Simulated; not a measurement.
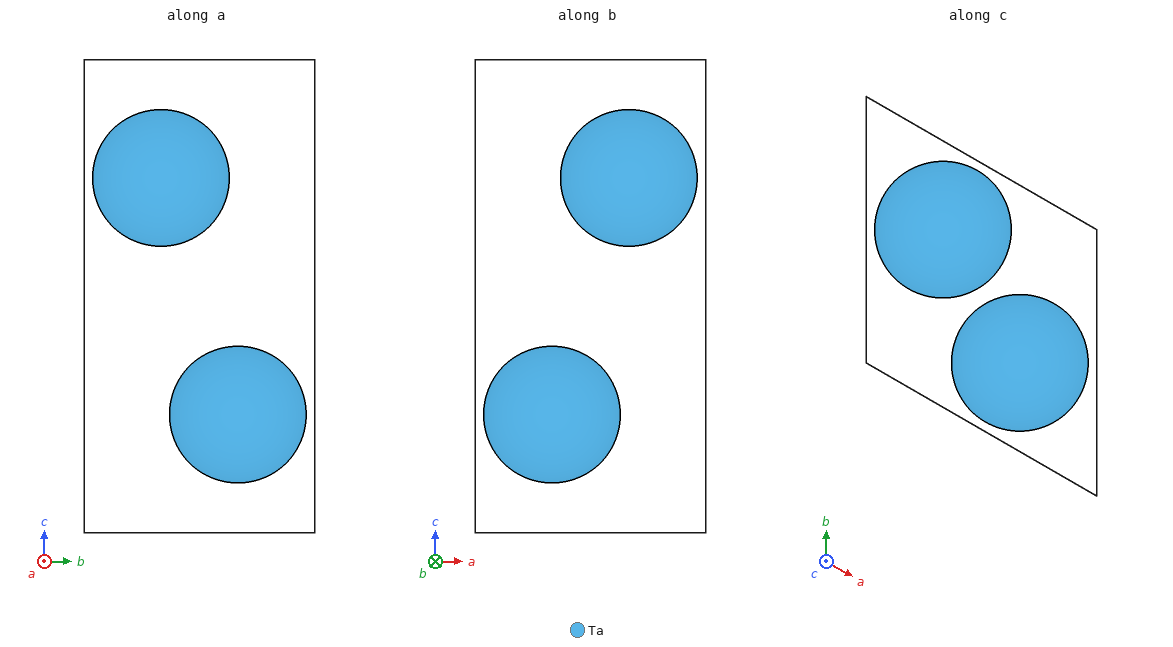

Spheres-only model, viewed along the a axis, along the b axis and along the c axis. One conventional unit cell is framed, with atoms on its boundary repeated.

Lattice parameters: a = 2.819 Å, b = 2.819 Å, c = 5.010 Å, α = 90.00°, β = 90.00°, γ = 120.00°. Put a along x and b in the xy plane.

Question: Write down what is shown as a POSCAR file.

Answer:
```
Ta
1.0
     2.819    0.000    0.000
    -1.410    2.442    0.000
     0.000    0.000    5.010
Ta
2
Direct
  0.3333 0.6667 0.2500
  0.6667 0.3333 0.7500
```

Provenance: a structure type filled with this element by a generator (whether the element takes this form wasn't checked). Earlier steps of the study may have refined or changed the cell and positions. The program was used for an electronic-structure calculation on it.

At this level of theory the cell isn't at rest (compressed, at 19 GPa), so its distances can differ from those at equilibrium, the more so the softer the solid.

Time and hardware: the PBE equation of state behind this (2 atoms in its input) took 11 s on one thread (processor not recorded). The program was a development build.
